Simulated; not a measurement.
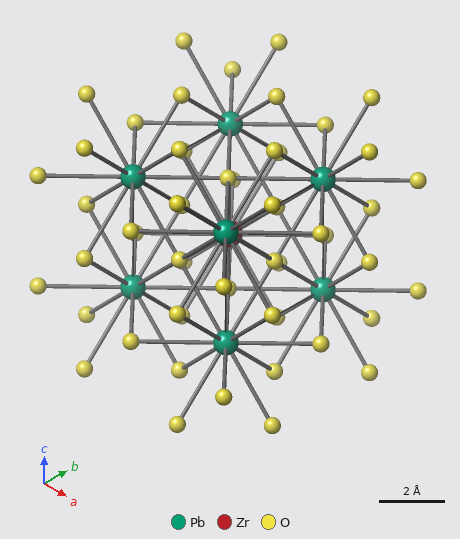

Reference structure: solid ZrPbO₃ (built on the cubic perovskite type) at its r2SCAN-relaxed geometry. Style: ball-and-stick. Shown: the cell of the calculation, from a free direction.

The calculation used DFT, r2SCAN, plane waves, PAW. Settings: plane-wave cutoff 500 eV; k-point mesh 6 × 6 × 6; occupations fixed; no spin polarisation.

Now this is done to it. All lengths are scaled by +2.0 % (volume +6.1 %). The atoms were relaxed with r2SCAN under that strain, and this is a single point on that geometry.

> What does the calculation give for the changed structure?

It costs 25.8 meV per atom. The pressure goes from 0.0 to −8.9 GPa. All forces vanish by symmetry. Among the bonded contacts that change: O–Pb 2.941 → 3.000 Å, O–Zr 2.080 → 2.121 Å. The space group stays Pm-3m (No. 221).

The changed structure in the same view:

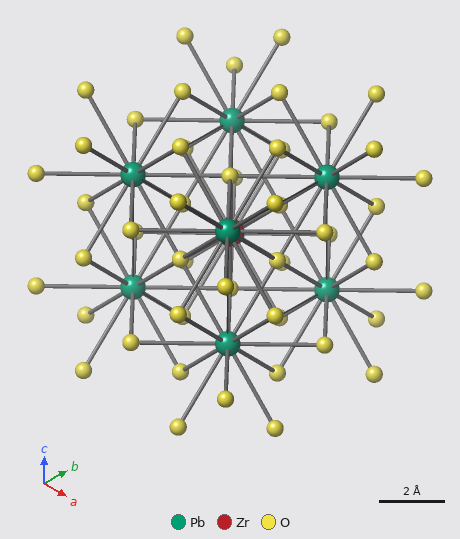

Time and hardware: of two timed runs behind this (r2SCAN single point; inputs of 5 atoms), the shorter needed 5.3 s of wall time and the longer 8.4 s, on 4 threads of Intel Xeon at 2.5 GHz (Skylake/Cascade Lake). The hosts were shared, so the times are rough. The program was a development build.
